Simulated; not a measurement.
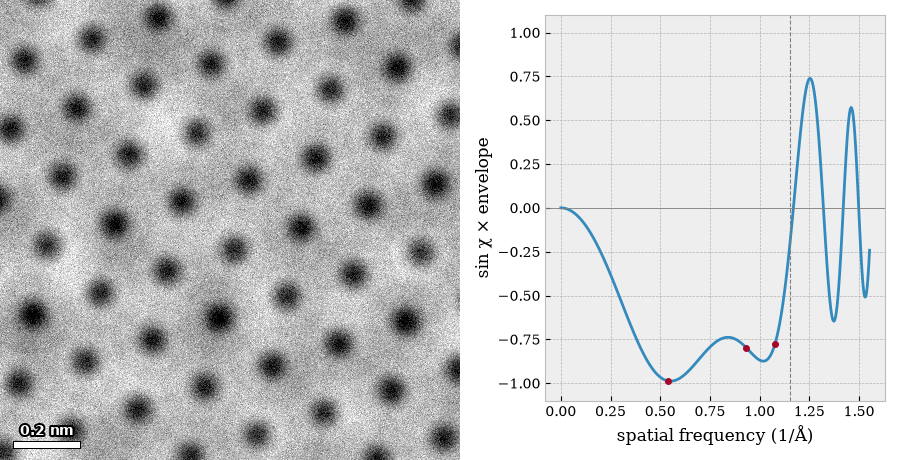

Phase-contrast TEM-like image of Mn (Fd-3m, No. 227) along [111]. Simulated in the weak-phase-object approximation with neutral-atom potentials: 300 kV, Cs = 40 µm, defocus −106 Å (negative is underfocus), defocus spread 8 Å, aperture 1.15 1/Å. Shot noise and the speckle of an amorphous layer were added. Atomic positions: a calculation's starting geometry; the starting structure was generated, so it need not be a known form of this composition.

The plot gives the contrast transfer function, the aperture (dashed) and the crystal's spatial frequencies that carry visible contrast (dots).

Question: What point resolution do these settings give, and which lattice spacings pass?

Answer: About 0.9 Å (0.66 |Cs|^(1/4) λ^(3/4) with λ = 0.0197 Å). The spacings that carry visible contrast are {220} at 1.86 Å, {422} at 1.07 Å, {440} at 0.93 Å.

Question: Do the atom columns appear dark or bright, and why?

Answer: Dark. With positive Cs and underfocus sin χ is negative over the pass band, so the strongest columns (Mn) come out darker than the background.

Run time: the calculation behind this (2 atoms in its input) took 19 s (wall time) on 2 threads of Arm Neoverse V1. The host was shared, so the time is rough. The program was a development build.
